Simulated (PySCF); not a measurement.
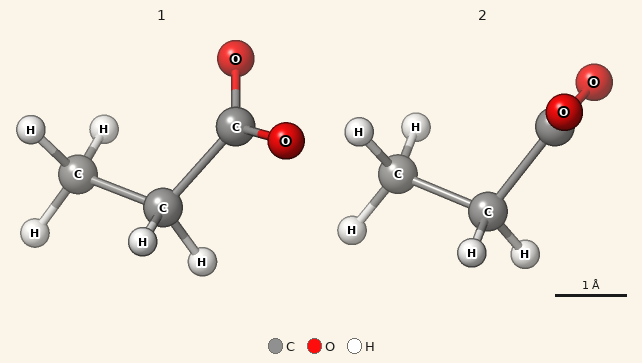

Two geometries of C₃H₅O₂ (charge −1), drawn at one scale. One is the start of a relaxation, the other its converged end. The picture is a ball-and-stick view, seen at a tilt.

These are results of PySCF, PBE0-D3(BJ)/def2-SVP geometry optimisation, gas phase, not measurements. 

### Which of the two is the end point?

Structure 1 is the relaxed one. The start comes from GFN2-xTB. Its atoms were then displaced at random by about 0.01 Å. The atom that moves furthest after the best rigid fit is an O atom (0.75 Å). By element the largest moves are O 0.75 Å, H 0.27 Å, C 0.13 Å. Some distances before and after: C–H 1.075 → 1.107 Å, C–C 1.500 → 1.518 Å, C–H 1.114 → 1.101 Å, C–O 1.238 → 1.249 Å. Among the angles between lasting bonds that change: H–C–H 110.5° → 105.9°, C–C–C 109.8° → 113.7°, H–C–H 106.4° → 109.9°. Among other motions, groups turn about C–C by about 45°. The energy falls by 15.6 kJ/mol in 14 geometry steps.

Limits of the set-up: the basis has no diffuse functions, which an anion needs.

Timing: the PBE0-D3(BJ)/def2-SVP geometry optimisation behind this (10 atoms in its input) took 40 s on one thread of Intel Xeon Platinum 8488C, with a peak memory of 0.4 GiB. The host was shared, so the time is rough.
